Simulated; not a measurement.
System: Zn.

How it was computed, with an electronic-structure code: a formula put on the sites of a structure type, uncorrected energy per atom over the elements' standard states (H N O F Cl as gases), plane-wave PAW DFT, cell and atoms relaxed at 0 K and 0 GPa, spin start parallel or as listed, metals to 4 meV/atom. Level: PBE, no spin polarisation.

```
    setting   value
wave cutoff  420 eV
```

The names give the starting types; a cell can relax into another structure.

Predict the energy above the element's standard state of each starting structure type. The cases: lonsdaleite type; dhcp; alpha-gallium type.

The lowest is dhcp, at 0.005 eV/atom; the next, alpha-gallium type, is 0.013 eV/atom higher.

```tsv
starting structure type	energy above the element's standard state (eV/atom)	volume per atom (Å³)	final space group number
lonsdaleite type	0.321	21.50	191
dhcp	0.005	15.36	194
alpha-gallium type	0.018	15.50	139
```

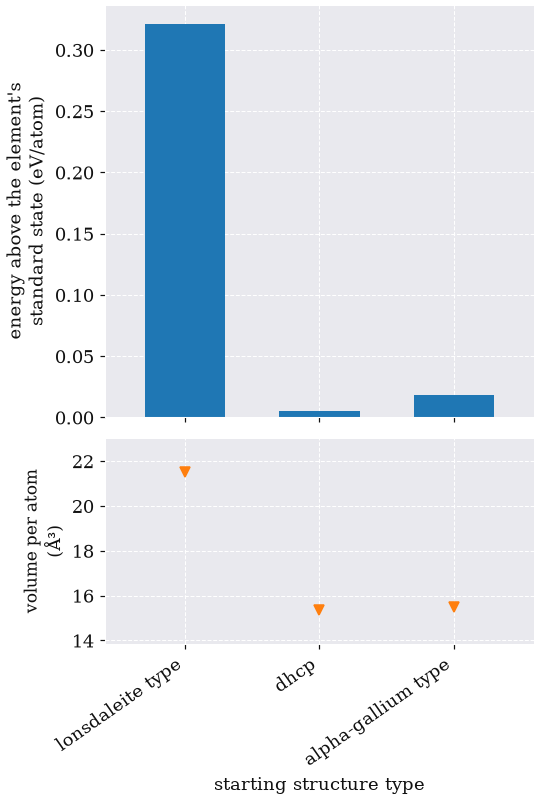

Cost: 3 timed runs behind this (PBE cell relaxation) took 87 s to 4.4 min of wall time each, on one thread (processor not recorded). The program was a development build.
